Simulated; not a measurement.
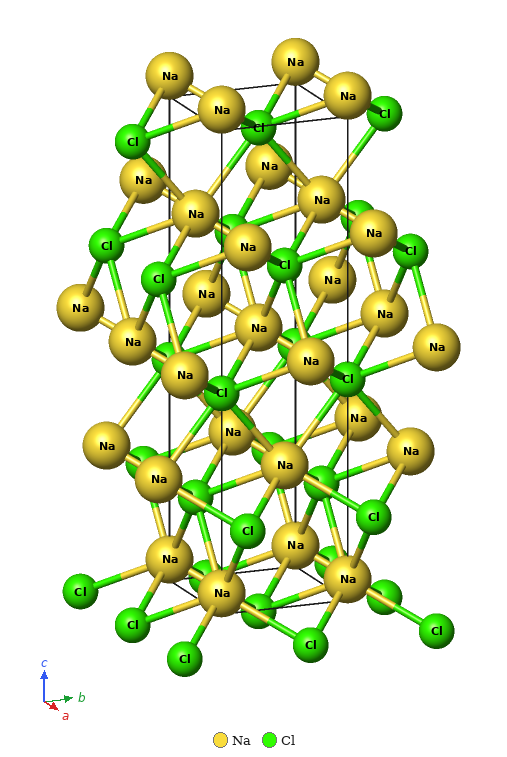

The figure gives a ball-and-stick picture of the atoms, viewed slightly off an axis. The edges of the conventional unit cell are marked. Periodic images bonded to atoms of the box are shown as well.

NaCl, space group I4_1md (No. 109), a = 3.704 Å, b = 3.704 Å, c = 13.641 Å, α = 90.00°, β = 90.00°, γ = 90.00°. The initial geometry was a structure type filled with these elements by a generator (whether the compound takes this form wasn't checked). Earlier steps of the study may have refined or changed the cell and positions. A calculation with the program used it as input.

This one geometry was computed with an electronic-structure code (DFT, plane waves, PAW) at three levels of theory: HSE06, LDA and PBE.

Question: Which level gives the highest pressure at this volume, and what does that say about its equilibrium volume?

Answer: Highest: PBE (0.0 GPa), which points to the largest equilibrium volume. Lowest, with the smallest volume: LDA (-2.9 GPa). Levels within 0.5 GPa of each other can't be told apart.

Question: How does the band gap change with the level of theory?

Answer: LDA: a gap of 4.03 eV, indirect; PBE: a gap of 4.43 eV, indirect; HSE06: a gap of 5.75 eV, indirect.

Question: Collect the results in a table.

Answer:
| level | cutoff (eV) | k-mesh of the run's cell | gap (eV) | pressure (GPa) |
| --- | --- | --- | --- | --- |
| HSE06 | 420 | 6×6×6 | 5.75 | -0.5 |
| LDA | 420 | 8×8×8 | 4.03 | -2.9 |
| PBE | 420 | 8×8×8 | 4.43 | 0.0 |

Gaps are taken on the k-mesh or band path of each run.

Wall time of the runs with 4 atoms in the input: LDA single point, 78 s; PBE single point, 85 s; HSE06 single point, 28 min. They ran on one thread of Arm Neoverse V1. Launch command: `dft run input.yaml --threads 1 --pin off --max-ram 2560MiB --backend cpu --events-out ev --progress --plain --runs-dir out`. Each time covers all that its run computed. The hosts were shared, so the times are rough. The program was a development build.
